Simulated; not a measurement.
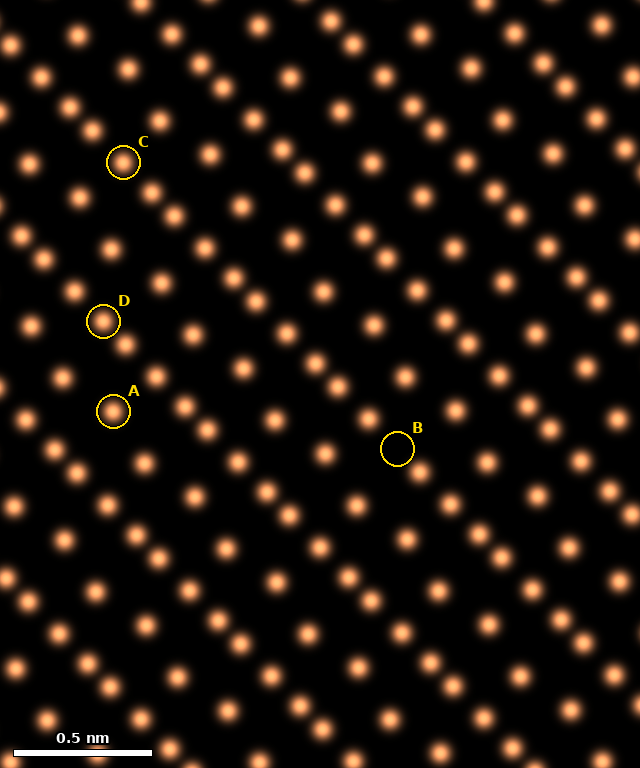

HAADF-like image of Pt (Fmm2, No. 42) along [101]. The image is simulated as a sum over atoms of Z^1.7, blurred by a 0.59 Å probe (no channelling).

The sample is 1 repeat (4.7 Å) thick. One point defect was put into the perfect crystal, without relaxing the atoms around it. Brightness is counted from the darkest point of the image. Host structure: the geometry relaxed with DFT PBE, scalar-relativistic, plane waves, PAW; the starting structure was generated, so it need not be a known form of this composition.

> Which ringed column holds the defect, and does it scatter more or less than its equals?

B; it scatters less. The column holds 1 atom (Pt) through the sample, and one Pt atom is missing, so its peak vanishes.

Timing: the PBE cell relaxation behind this (5 atoms in its input) took 14 min of wall time on one thread (processor not recorded). The program was a development build.
